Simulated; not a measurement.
This input was run:

```
crystal:
  lattice:
    - [0.0, 3.5299351221, 3.529935122]
    - [7.0598702441, 3.5299351221, 3.5299351221]
    - [7.0598702441, 7.0598702442, -1.0e-10]
  atoms:
    - { symbol: Ho, position: [0.0, 0.0, 0.0], spin: 4.46 }
    - { symbol: Bi, position: [0.25, 0.25, 0.0] }
    - { symbol: Ho, position: [0.0, 0.0, 0.5], spin: -4.46 }
    - { symbol: Bi, position: [0.25, 0.25, 0.5] }
basis:
  ecutwfc: 420
  ecutrho_ratio: 4
kpoints:
  mp_grid: { grid: [6, 6, 3] }
  band_path:
    path:
      - [[0.0, 0.0, 0.0], [-0.5, -0.5, -1.0], [-0.375, -0.125, -0.75]]
      - [[0.0, 0.0, -0.75], [0.0, 0.0, 0.0], [0.0, 0.5, 0.0], [-0.25, -0.25, -1.0], [-0.5, -0.5, -1.0]]
    npoints: 14
hamiltonian:
  xc: pbe
  hubbard: { sites: [{ species: Ho, l: f, u_eff: 6.0 }] }
scf:
  occupations: { method: gaussian, width: 0.05 }
  lower_state_search: "off"
  n_extra_bands: 30
output:
  forces: true
  stress: true
  eigenvalues: true
  populations: true
  hubbard: { sites: [{ species: Ho, l: f }] }
  dos: { projected: true, de: 0.02, nscf_kmesh: { grid: [9, 9, 5] } }
  bader: true
  write_density: true
  write_potential: true
  elf: true
  volumetric_format: npy
magnetization:
  spin_polarized: true
checkpoint:
  read: start.run
  write: ck
  compress: false
  write_wavefunctions: false
  write_every: 100000
```

Launched with:
```bash
dft run input.yaml --threads 2 --pin off --max-ram 2662MiB --backend cpu --events-out ev --progress --plain --runs-dir out
```

What does the calculation give for the electronic structure? The path is Γ–X–U|K–Γ–L–W–X.

A semiconductor. The gap along this path is 0.99 eV, from the valence-band top at X to the conduction-band bottom at Γ; the smallest direct gap, at X, is only slightly larger at 1.00 eV. The top valence level at X is a single band, not degenerate (spin aside). The next level lies only 0.05 eV lower. The top valence band spans 0.3 eV and the lowest conduction band 0.0 eV. The direct gaps are 1.03 eV at Γ, 1.32 eV at L and 1.00 eV at X.

The run may have settled in a state above the lowest, so this need not be the ground state. The structure was built from a prototype or by substitution, so it need not be a known phase. Spin-orbit coupling is left out, which matters for Bi and Ho.

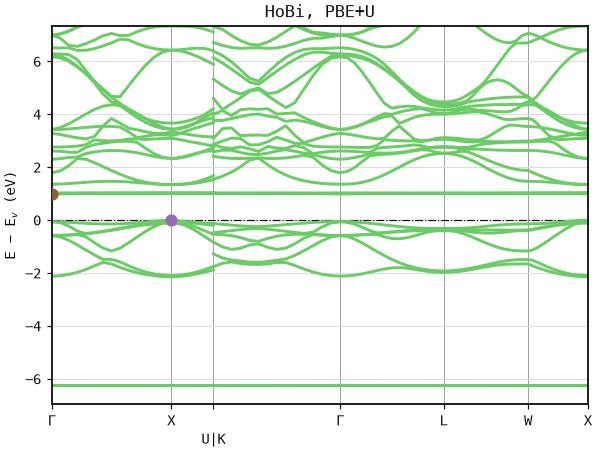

Band structure. Energies are counted from the top of the valence band.

Time and hardware: the run behind this (4 atoms in its input, 2 SCF iterations) needed 6 min of wall time on 2 threads of Arm Neoverse V2, with a peak memory of 1.7 GiB. The host was shared with other jobs. The program was a development build.
